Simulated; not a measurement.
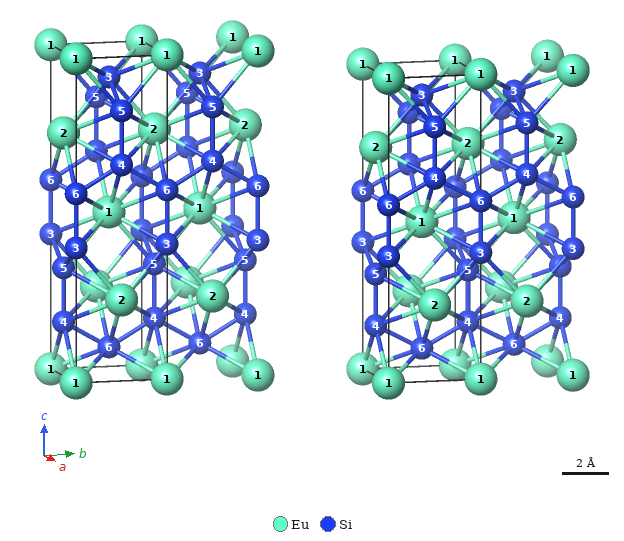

Two geometries of solid EuSi2 (a generated structure, set up in I4_1/amd), drawn at one scale. One is the start of a relaxation, the other its converged end. Style: ball-and-stick. Shown: the conventional cell (2 times the calculation's cell), repeated 1 × 2 × 1 with one cell outlined, slightly off an axis. Lengths and directions refer to the drawn axes.

The calculation used DFT PBE, scalar-relativistic, plane waves, PAW. Settings: plane-wave cutoff 420 eV; k-point mesh 10 × 10 × 10; occupations gaussian; smearing width 0.05 eV; collinear spin; cell and atoms relaxed; force threshold 0.005 eV/Å; at most 80 steps.

Which of the two is the end point?

The right one is the relaxed one. The largest moves relative to the cell, 0.014 Å, are those of Si3, Si4, Si5 and Si6. Si4 goes along −c. Eu stays in place. Cell: a = b 4.188 → 4.252 Å (+1.5 %), c 14.561 → 13.692 Å (−6.0 %). Volume −3.1 %. Some distances before and after: Si3–Si6 2.432 → 2.314 Å, Eu1–Si4 3.204 → 3.107 Å, Eu1–Si3 3.201 → 3.222 Å, Si3–Si5 2.418 → 2.398 Å. The space group stays I4_1/amd (No. 141). Over 5 accepted moves (6 points after the start) the energy falls by 0.166 eV per cell of the calculation. The largest force component goes from 0.24 to 0.0028 eV/Å. Pressure: −3.11 GPa at the start and 0.00 GPa at the end. At 1 point the geometry stayed and the basis and grid were re-selected for the new cell (energy shift of 0.9 meV per cell of the calculation at most each time).

Limits of the set-up: 4f states are treated without a Hubbard U.

Timing: the PBE cell relaxation behind this (6 atoms in its input) took 1.7 min on 8 threads of Arm Neoverse V1, with a peak memory of 1.1 GiB. Launch command: `dft run input.yaml --threads 8 --pin off --max-ram 14336MiB --backend cpu --events-out ev --progress --plain --runs-dir out`. The host was shared with other jobs. The program was a development build.
